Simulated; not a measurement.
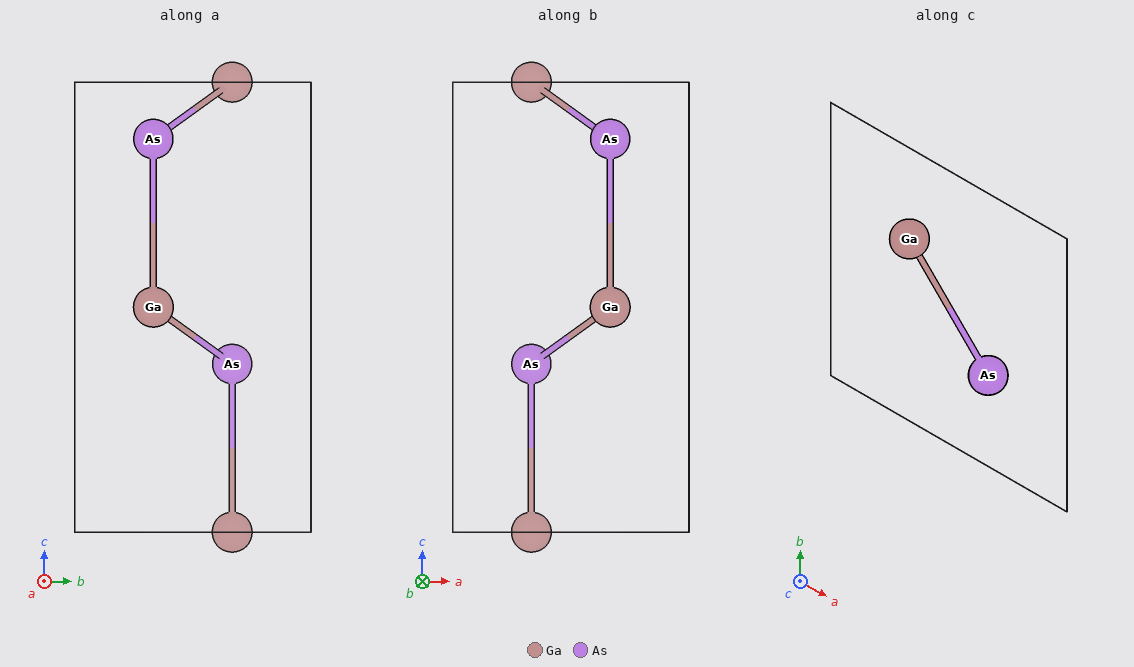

Ball-and-stick representation of a periodic structure, projected along the a axis, along the b axis and along the c axis. The frame is the conventional unit cell; atoms at its boundary are shown with their periodic copies.

Lattice parameters: a = 3.9944 Å, b = 3.9944 Å, c = 6.5846 Å, α = 90.000°, β = 90.000°, γ = 120.000°.

### Express the structure as a CIF with its space group and independent sites.

```cif
data_structure
_symmetry_space_group_name_H-M 'P 63 m c'
_symmetry_Int_Tables_number 186
_cell_length_a 3.9944
_cell_length_b 3.9944
_cell_length_c 6.5846
_cell_angle_alpha 90.000
_cell_angle_beta 90.000
_cell_angle_gamma 120.000
_cell_volume 90.98
loop_
_atom_site_label
_atom_site_type_symbol
_atom_site_symmetry_multiplicity
_atom_site_Wyckoff_symbol
_atom_site_fract_x
_atom_site_fract_y
_atom_site_fract_z
_atom_site_occupancy
Ga1 Ga 2 b 0.3333 0.6667 0.0006 1
As1 As 2 b 0.3333 0.6667 0.3744 1
```

The initial geometry was a structure type filled with these elements by a generator (whether the compound takes this form wasn't checked). Earlier steps of the study, as a rule a relaxation of our own, may have changed the cell and positions, so they can lie some per cent off the listed ones. A calculation with the program used it as input.

Time and hardware: the r2SCAN single point behind this (4 atoms in its input) took 25 s of wall time on 2 threads of Arm Neoverse V1, with a peak memory of 0.57 GiB. Command: `dft run input.yaml --threads 2 --pin off --max-ram 2211MiB --backend cpu --events-out ev --progress --plain --runs-dir out`. The host was shared, and the program was a development build.
